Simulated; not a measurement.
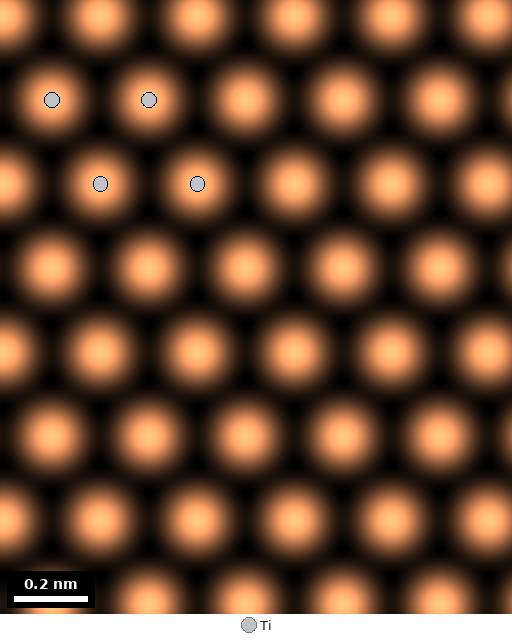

Z-contrast image of Ti (Im-3m, No. 229) along [111]. The image is simulated as a sum over atoms of Z^1.6, blurred by a 1.29 Å probe (no channelling). The probe carries 15 % of its weight in a tail 2.5 times as wide. The display is stretched by a gamma of 0.8; percentages refer to the linear signal. Atomic positions: the input geometry of an electronic-structure calculation (not necessarily at equilibrium); the starting structure was generated, so it need not be a known form of this composition.

Coloured dots in one corner mark the columns of the model.

### Interpret the image.

The columns repeat on a hexagonal net with a repeat of 2.66 Å (plane group p6mm). All columns are alike (Ti). The shortest distance between visible columns is 2.66 Å in projection. Along the beam the structure repeats every 2.82 Å (by the cell; the image doesn't show it).

A run of the calculation behind this took 86 s of wall time on 2 threads of Arm Neoverse V1, with a peak memory of 0.64 GiB. The host was shared with other jobs. The program was a development build.
